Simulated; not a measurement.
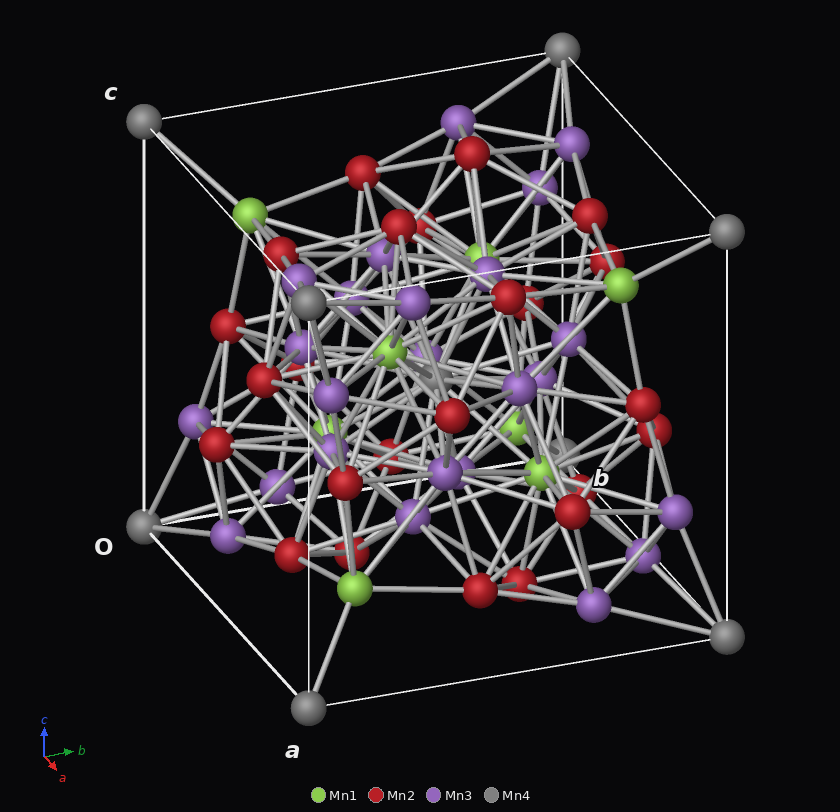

Crystal: Mn, coordinates from a relaxation with the program, DFT, PBE, plane waves (420 eV) with PAW, scalar-relativistic; the starting structure was generated, so it need not be a known form of this composition. One unit cell; atoms that symmetry makes equivalent share a colour (atoms on faces, edges and corners are repeated). All values are computed from the atomic coordinates in the standard setting (tolerance 0.002 Å).

a = 8.619 Å, b = 8.619 Å, c = 8.619 Å, α = 90.00°, β = 90.00°, γ = 90.00°; space group No. 217, I-43m.

One atom of each site: Mn1 (0.818, 0.182, 0.182); Mn2 (0.856, 0.144, 0.466); Mn3 (0.911, 0.089, 0.716); Mn4 (0, 0, 0).

> Give the multiplicity, Wyckoff letter and site symmetry of each site.

| site | Wyckoff | symmetry |
| --- | --- | --- |
| Mn1 | 8c | .3m |
| Mn2 | 24g | ..m |
| Mn3 | 24g | ..m |
| Mn4 | 2a | -43m |

> How many free positional parameters does the structure have?

5: Mn1 1, Mn2 2, Mn3 2, Mn4 0.

Timing: the PBE relaxation behind this (29 atoms in its input) took 3 min on 8 threads (processor not recorded). The program was a development build.
